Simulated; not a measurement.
ErAs

```yaml
crystal:
  lattice:
    - [3.59687, 0.00000, 0.00000]
    - [0.00000, 3.59687, 0.00000]
    - [0.00000, 0.00000, 3.59687]
  atoms:
    - { symbol: Er, position: [0.00000, 0.00000, 0.00000] }
    - { symbol: As, position: [0.50000, 0.50000, 0.50000] }
```

Space group Pm-3m; started from the CsCl prototype, which need not be the ambient phase; changed on purpose from its base cell (volume × 1.040); computed pressure about −2 GPa in this cell; the SCF solution may not be the lowest one; Hubbard U of 6 eV on Er f only; the program warned that the occupations lower the symmetry; spin-polarised.

Level of theory: DFT PBE+U, scalar-relativistic, plane waves, PAW.

Core electrons are frozen (PAW), and the valence fields are smoothed inside the atomic spheres.

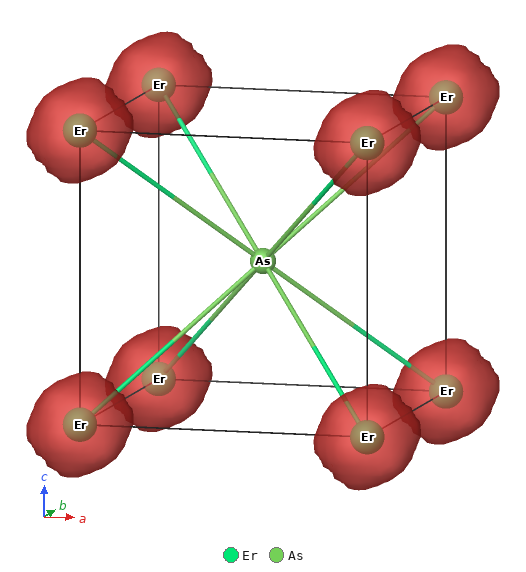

Figure 1. Isosurface of the magnetisation density (up minus down) at +0.8 e/Å³ (red), seen slightly off an axis. Sticks mark near contacts.

**Which atoms carry the moments, and with what signs?**

The spin density sits on Er: +2.9 μB in one cell of 2 atoms: parallel moments, as they must be, since the calculation's own cell holds one magnetic site. The cell of the calculation (2 atoms) carries 3.0 μB of net spin moment.

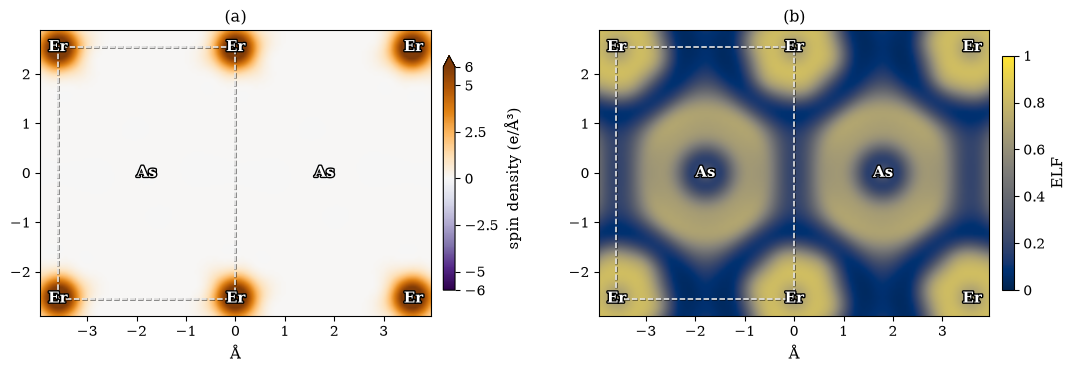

Figure 2. (a) magnetisation density (up minus down); (b) electron localisation function on the (011̄) plane of the conventional cell.

**Interpret the plot.**

- The plane passes through Er and As nuclei.
- Er–As (3.11 Å): the ELF peaks at about 0.70 in the valence shell of As, 1.2 Å from its nucleus, and drops to about 0.15 between the two atoms.
- The features right at Er lie inside the PAW spheres, where the map follows smoothed inner orbitals and isn't to be read closely.

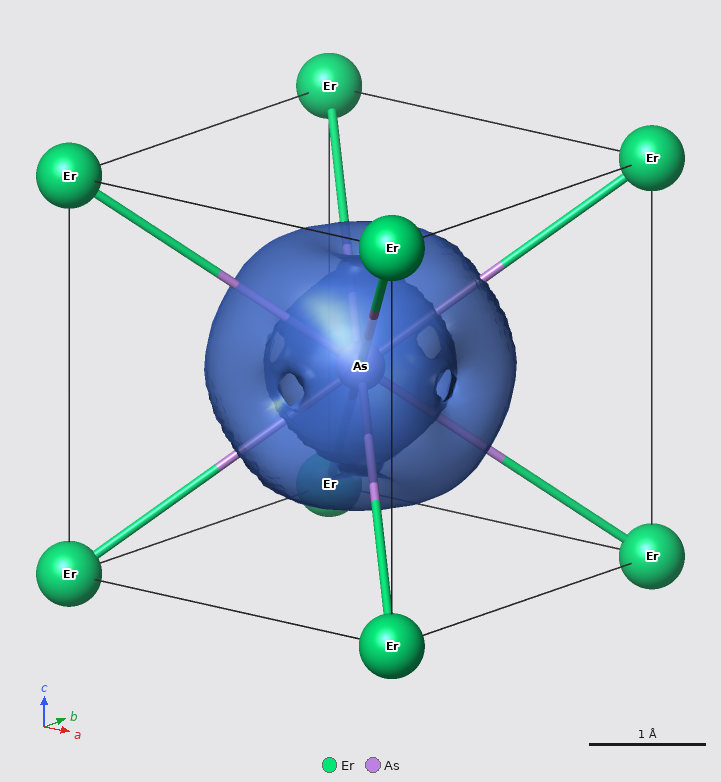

Figure 3. Isosurface of the electron localisation function at 0.65 (blue), seen at an oblique angle. Only the valence region is drawn (cores and ρ < 0.01 e/Å³ removed). Sticks mark near contacts.

**Identify the bonds, lone pairs and shells in this picture.**

At this value the surface marks out one region wrapped around As (its valence shell), counted in one cell of 2 atoms. Regions shared between cells count once.

Time and hardware: the PBE+U single point behind this (2 atoms in its input) took 16 s of wall time on 2 threads of Arm Neoverse V2, with a peak memory of 0.46 GiB. The command was `dft run input.yaml --threads 2 --pin off --max-ram 2662MiB --backend cpu --events-out ev --progress --plain --runs-dir out`. The host was shared with other jobs. The program was a development build.
